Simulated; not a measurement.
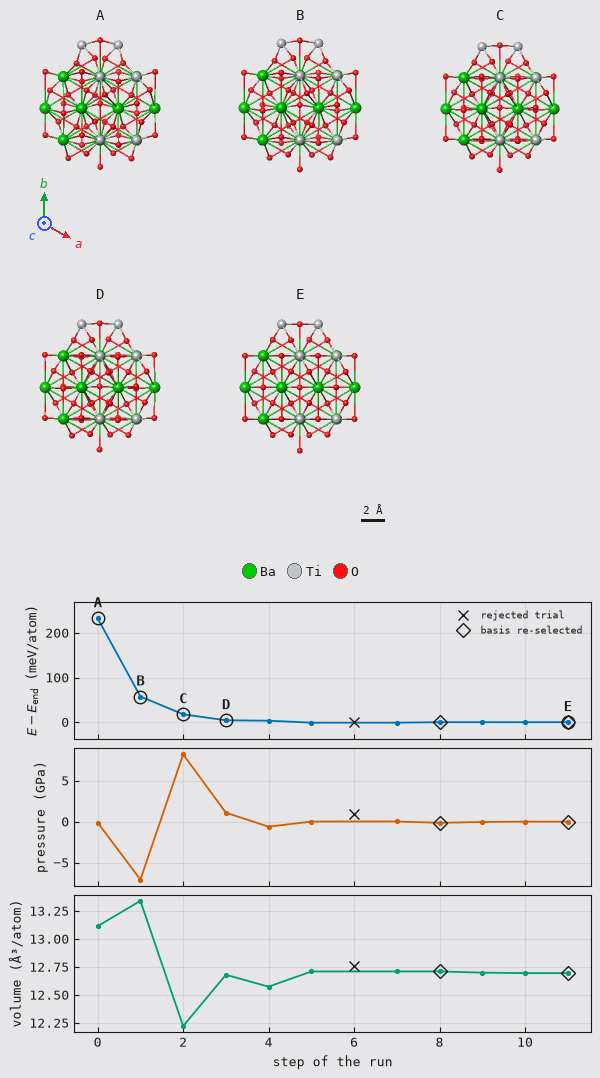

Frames of a relaxation of a crystal of BaTiO3 (built on the NaNbO3-161 type type), marked on the history of the run. The picture is a ball-and-stick view of the atoms within 5.8 Å of the atom that moves most (axes of the conventional cell (3 times the calculation's cell)), seen along the c axis. Lengths and directions refer to the drawn axes.

Computed with an electronic-structure code, DFT, PBEsol, plane waves, PAW.

Input
```yaml
crystal:
  lattice:
    - [2.82408156, 1.63048425, 4.74690638]
    - [-2.82408156, 1.63048425, 4.74690638]
    - [0.0, -3.2609685, 4.74690638]
  atoms:
    - { symbol: Ba, position: [0.72434211, 0.72434211, 0.72434211] }
    - { symbol: Ba, position: [0.22434211, 0.22434211, 0.22434211] }
    - { symbol: Ti, position: [0.9870835, 0.9870835, 0.9870835] }
    - { symbol: Ti, position: [0.4870835, 0.4870835, 0.4870835] }
    - { symbol: O, position: [0.75794767, 0.32719255, 0.17493517] }
    - { symbol: O, position: [0.17493517, 0.75794767, 0.32719255] }
    - { symbol: O, position: [0.32719255, 0.17493517, 0.75794767] }
    - { symbol: O, position: [0.82719255, 0.25794767, 0.67493517] }
    - { symbol: O, position: [0.25794767, 0.67493517, 0.82719255] }
    - { symbol: O, position: [0.67493517, 0.82719255, 0.25794767] }
kpoints:
  mp_grid: { grid: [4, 4, 4] }
hamiltonian:
  xc: pbesol
scf:
  occupations: { method: fermi_dirac, width: 0.03 }
relax:
  f_tol: 0.01
  cell: {}
  max_steps: 120
```

Run as
```bash
dft run input.yaml --threads 4 --pin off --max-ram 4608MiB --backend cpu --events-out ev --progress --plain --runs-dir out
```

Q: What happens along the run?

A: The largest moves relative to the cell, 0.44 Å, are those of O5, O6, O7, O8, O9 and O10. O5 goes roughly along −b. By element the largest moves are O 0.44 Å, Ba 0.23 Å, Ti 0.02 Å. Cell: a = b 5.648 → 5.635 Å (−0.2 %), c 14.241 → 13.851 Å (−2.7 %). Volume −3.2 %. Near-neighbour distances that change, for instance: Ba1–O5 3.280 → 2.819 Å, Ba1–O5 (another image) 2.430 → 2.819 Å, Ba1–O10 3.268 → 2.893 Å, Ba1–Ti3 3.742 → 3.386 Å. Bond angles that change, for instance: Ti3–O10–Ti4 153.4° → 172.5°, Ba1–O10–Ba1 160.8° → 177.0°, Ba1–O10–Ba2 107.5° → 91.3°. The space group (tolerance 0.01 Å) goes from R3c (No. 161) to R3m (No. 160). The energy falls by 233 meV per atom in 8 accepted moves (11 points after the start). The largest force component goes from 2.1 to 0.00036 eV/Å. Pressure: −0.11 GPa at the start and −0.01 GPa at the end. The line search rejected the trial step at point 6 of the run, counted from 0. The SCF was repeated twice at an unchanged geometry on a basis and grid sized afresh for the cell, which shifted the energy by 1.1 meV per atom at most. Energy changes below include the shifts from bases selected anew. From step 0 to 1: Ba and O atoms move most (0.19 Å), volume +1.7 %, energy −175 meV per atom. From step 1 to 2: O atoms move most (0.14 Å), volume −8.4 %, energy −39.9 meV per atom. From step 2 to 3: Ba atoms move most (0.05 Å), volume +3.8 %, energy −13.4 meV per atom. From step 3 to 11: O atoms move most (0.09 Å), volume +0.1 %, energy −4.2 meV per atom.

Timing: the PBEsol relaxation behind this (10 atoms in its input) took 45 s on 4 threads of Arm Neoverse N1, with a peak memory of 0.52 GiB. The host was shared with other jobs. The program was a development build.
